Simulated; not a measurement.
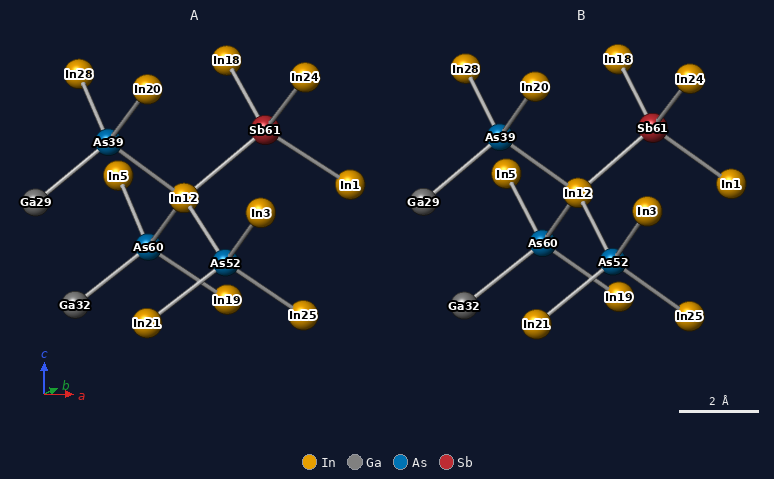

Two geometries of crystalline In₂₈Ga₄As₂₈Sb₄ (a generated structure, set up in P1), drawn at one scale. One is the start of a relaxation, the other its converged end. Style: ball-and-stick. Shown: the atoms within 5.0 Å of the atom that moves most (axes of the cell of the calculation (origin shifted)), slightly off an axis.

All numbers below come from DFT, PBEsol, PAW, plane waves. (plane-wave cutoff 420 eV; k-point mesh 1 × 1 × 1; mesh shifted by (0.25, 0.25, 0.25); no spin polarisation; cell relaxed at fixed shape; force threshold 0.03 eV/Å; at most 80 steps)

Q: Which one is relaxed?

A: Structure A is the relaxed one. The atom that moves furthest relative to the cell is In12 (0.22 Å roughly along [−1 −1 −1]). Largest moves by element: In 0.22 Å, As 0.21 Å, Ga 0.14 Å, Sb 0.14 Å. The volume changes by −0.2 %, with a = b = c 12.181 → 12.174 Å (−0.1 %). Among the contacts that change: Ga29–As39 2.646 → 2.473 Å, Ga32–As60 2.637 → 2.465 Å, In18–Sb61 2.601 → 2.765 Å, In12–Sb61 2.616 → 2.777 Å. Among the angles between lasting bonds that change: As52–In12–Sb61 111.1° → 105.1°, In12–As52–In21 109.5° → 103.6°, In20–As39–Ga29 108.6° → 113.6°. The space group stays P1 (No. 1). Over 4 geometry steps the energy falls by 37.3 meV per atom. The largest force component goes from 1.5 to 0.028 eV/Å. The pressure goes from 0.54 to 0.01 GPa. The run took 6.3 s on 1 × NVIDIA GB200 with 8 threads of Arm Neoverse-V2, peak memory 2.3 GiB.
